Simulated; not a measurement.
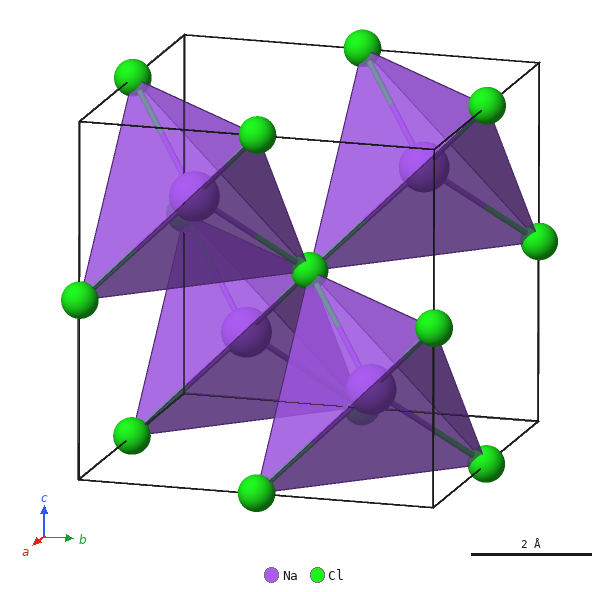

Structure drawing (polyhedral), viewed slightly off an axis. The drawn cell (a repeat of the simulation cell) is outlined; an atom on or near a face, edge or corner is repeated at each equivalent position.

NaCl, a = 6.149 Å, b = 6.149 Å, c = 6.149 Å, α = 90.47°, β = 90.47°, γ = 90.47°. Strictly the space group is R3m (No. 160, within 0.01 Å). It is a distorted form of a face-centred cubic structure, space group F-43m (No. 216) within 0.25 Å: zinc blende (sphalerite type). It goes back to a structure type filled with these elements by a generator (whether the compound takes this form wasn't checked). The cell was then strained or its atoms displaced on purpose. The program was used for an electronic-structure calculation on it.

This one geometry was computed with an electronic-structure code (DFT, plane waves, PAW) at three levels of theory: r2SCAN, PBE and HSE06. It was relaxed with r2SCAN and then strained.

### How does the band gap change with the level of theory?

PBE: a gap of 4.95 eV, direct; r2SCAN: a gap of 5.56 eV, direct; HSE06: a gap of 6.26 eV, direct.

### Collect the results in a table.

| level | cutoff (eV) | k-mesh of the run's cell | gap (eV) | pressure (GPa) |
| --- | --- | --- | --- | --- |
| r2SCAN | 500 | 8×8×8 | 5.56 | 0.3 |
| PBE | 420 | 8×8×8 | 4.95 | 1.0 |
| HSE06 | 420 | 6×6×6 | 6.26 | 0.6 |

Gaps are taken on the k-mesh, the band path or extra points of each run.

Wall-clock times with 2 atoms in the input: PBE single point, 1.4 s; r2SCAN single point, 4 s; HSE06 single point, 34 s. They ran on 4 threads (processor not recorded). This isn't a like-for-like benchmark. The program was a development build.
